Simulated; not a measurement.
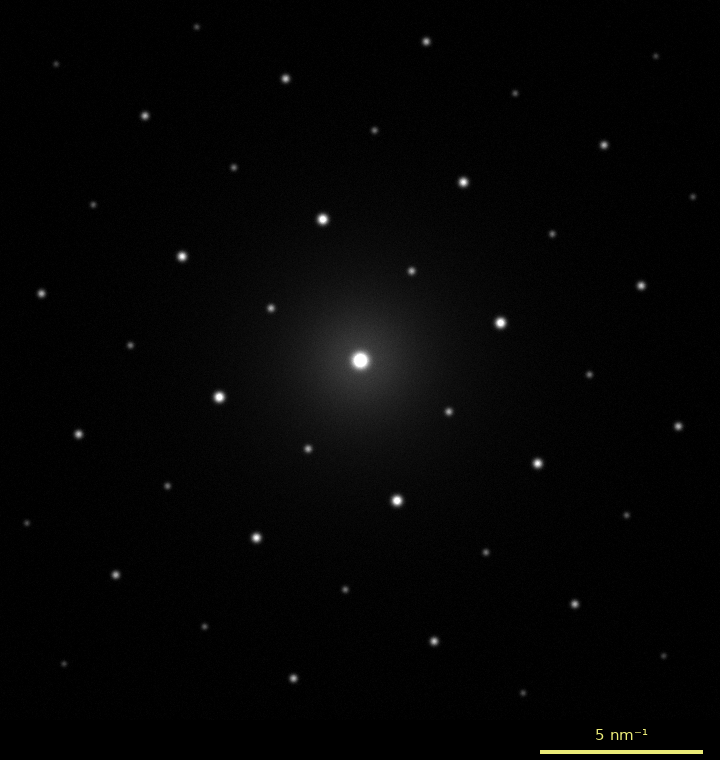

Kinematic zone-axis pattern, calculated for 100 keV electrons with B = 0.5 Å².

It belongs to TiSb, space group P4/nmm (No. 129), a = 4.436 Å, c = 5.458 Å. Structure: the end point of a relaxation with DFT PBEsol, scalar-relativistic, plane waves, PAW; the starting structure was generated, so it need not be a known form of this composition.

```csv
atom,site,symmetry,x,y,z
Ti,2a,-4m2,0.0000,0.0000,0.0000
Sb,2c,4mm,0.5000,0.0000,0.2851
```

Q: Determine the zone axis from the geometry of the pattern.

A: The spots form a square net with both shortest vectors at d = 3.14 Å, 90.0° apart. They index as 1 -1 0 and 1 1 0, so the zone axis is [001].

Q: List the strongest reflections.

A: Strongest reflections with d > 0.96 Å, one of each family (|F|² from tabulated Gaussian fits of the electron scattering factors, times a small damping for the curvature of the Ewald sphere):

| hkl | d (Å) | I (strongest = 100) |
| --- | --- | --- |
| 2 0 0 | 2.218 | 100 |
| 2 2 0 | 1.568 | 47 |
| 4 0 0 | 1.109 | 19 |
| 4 2 0 | 0.992 | 13 |
| 1 1 0 | 3.137 | 10 |
| 3 1 0 | 1.403 | 3 |

The PBEsol cell relaxation behind this (4 atoms in its input) took 7.8 s (wall time) on 4 threads (processor not recorded). The program was a development build.
